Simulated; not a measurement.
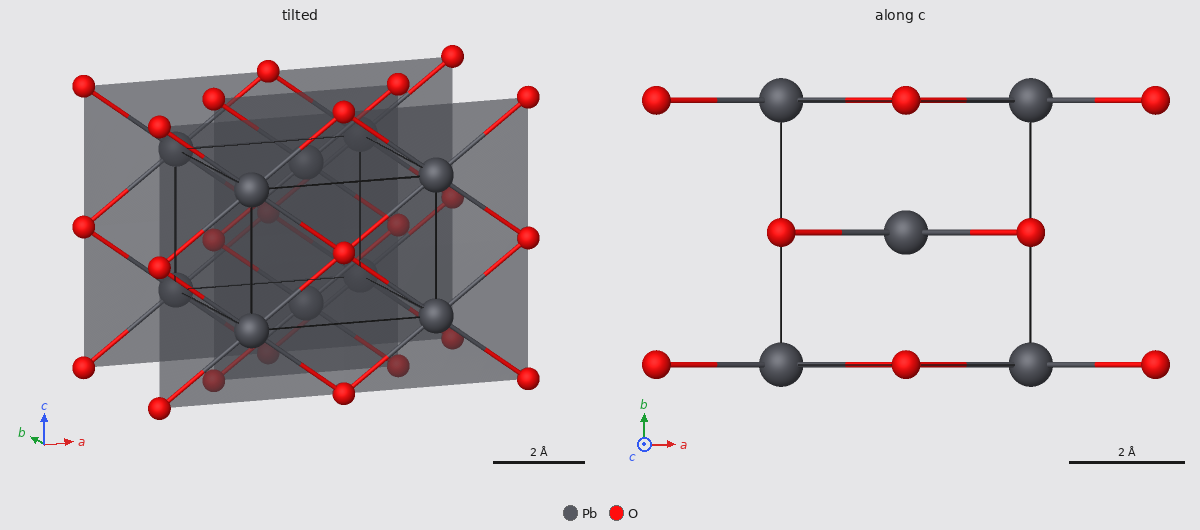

Polyhedral drawing of the structure, looking slightly off an axis and along the c axis. The wireframe shows the conventional unit cell. A few atoms beyond the faces are included.

PbO, space group Cmmm (No. 65), a = 4.367 Å, b = 4.625 Å, c = 3.179 Å, α = 90.00°, β = 90.00°, γ = 90.00°. Its origin is a structure type filled with these elements by a generator (whether the compound takes this form wasn't checked). The cell was then strained or its atoms displaced on purpose. An electronic-structure calculation with the program was run on it.

This one geometry was computed with an electronic-structure code (DFT, plane waves, PAW) at three levels of theory: PBE, r2SCAN and HSE06. It was relaxed with r2SCAN and then strained.

Q: Which level gives the highest pressure at this volume, and what does that say about its equilibrium volume?

A: Highest: PBE (3.7 GPa), which points to the largest equilibrium volume. Lowest, with the smallest volume: HSE06 (-0.6 GPa). Levels within 0.5 GPa of each other can't be told apart.

Q: How does the band gap change with the level of theory?

A: PBE: a gap of 0.12 eV, direct; r2SCAN: a gap of 0.13 eV, indirect; HSE06: a gap of 0.13 eV, indirect.

Q: Collect the results in a table.

A:
| level | cutoff (eV) | k-mesh of the run's cell | gap (eV) | pressure (GPa) |
| --- | --- | --- | --- | --- |
| PBE | 420 | 8×8×8 | 0.12 | 3.7 |
| r2SCAN | 500 | 8×8×8 | 0.13 | 0.4 |
| HSE06 | 420 | 6×6×6 | 0.13 | -0.6 |

Gaps are taken on the k-mesh, the band path or extra points of each run.

Wall-clock times with 2 atoms in the input: PBE single point, 1.1 s; r2SCAN single point, 2.3 s; HSE06 single point, 30 s. They ran on 4 threads (processor not recorded). The times give a sense of scale, and aren't a controlled comparison. The program was a development build.
